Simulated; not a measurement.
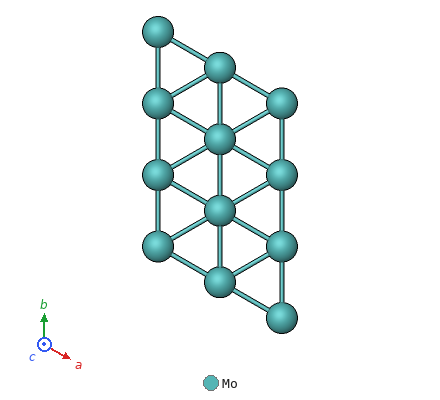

The structure, seen along [001]; the drawing may span several cells.

Structure (in its standard cell), coordinates from a relaxation with DFT PBE, scalar-relativistic, plane waves, PAW; the starting structure was generated, so it need not be a known form of this composition:

```
Mo
1.0
     2.77379    0.00000    0.00000
    -1.38689    2.40217    0.00000
     0.00000    0.00000    2.52196
Mo
1
Direct
  0.00000 0.00000 0.00000
```

Q: Predict the [001] zone-axis pattern (80 kV, kinematic, B = 1 Å²).

A: The spots form a hexagonal net with both shortest vectors at d = 2.40 Å, 60.0° apart. They are 1 -1 0 and 1 0 0. The pattern has symmetry 6mm. No reflection of this zone is absent.

Strongest reflections with d > 0.80 Å, one of each family (|F|² from tabulated Gaussian fits of the electron scattering factors, times a small damping for the curvature of the Ewald sphere):

```tsv
hkl	d (Å)	I (strongest = 100)
1 0 0	2.402	100
2 -1 0	1.387	28
2 0 0	1.201	18
3 -1 0	0.908	6
3 0 0	0.801	4
```

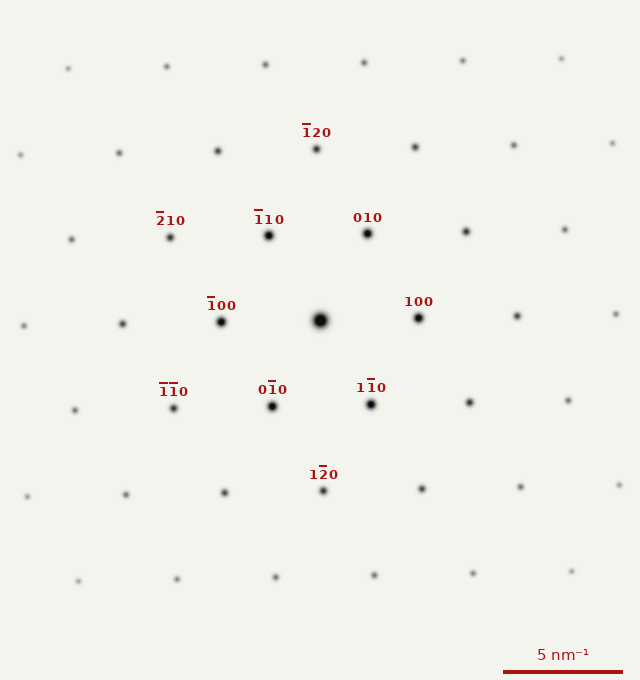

Calculated pattern, seen from the source side with [001] pointing towards the source.

Time and hardware: the PBE cell relaxation behind this needed 78 s of wall time on one thread (processor not recorded). The program was a development build.
